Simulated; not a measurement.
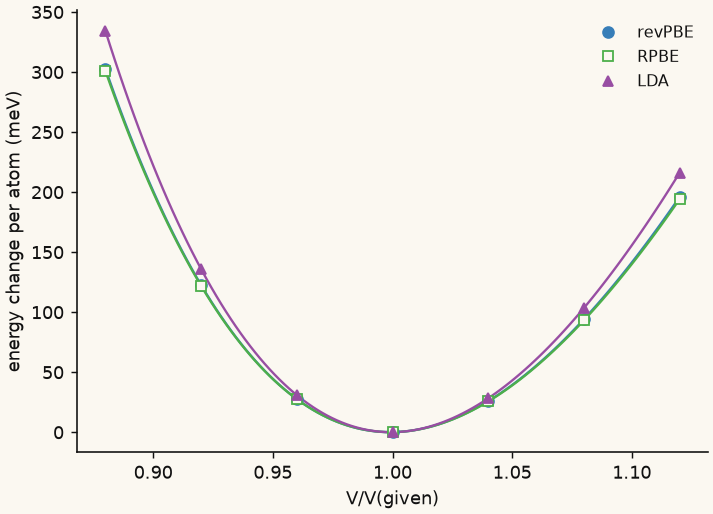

The figure shows the energy change per atom against V/V(given), with one curve for each functional, for Os (space group P6/mmm).

Calculation: plane-wave DFT, scalar-relativistic PAW made under PBE with cores redone for the functional, no dispersion; the given relaxed cell is scaled uniformly, energy at zero smearing counts from the unscaled cell, pressure at the given Fermi-Dirac smearing is positive in compression. All runs: no spin polarisation.

```csv
setting,value
wave cutoff,420 eV
smearing width,0.1 eV
k mesh,10×10×13
```

V(given) differs: revPBE 14.80 Å³/atom, RPBE 14.84 Å³/atom, LDA 14.07 Å³/atom.

Run times: 21 timed runs behind this took 2.2 to 3.9 s of wall time each (median 2.9 s), on 2 threads of Arm Neoverse V1 or Arm Neoverse V2 (where recorded). Some shared hosts; development build.
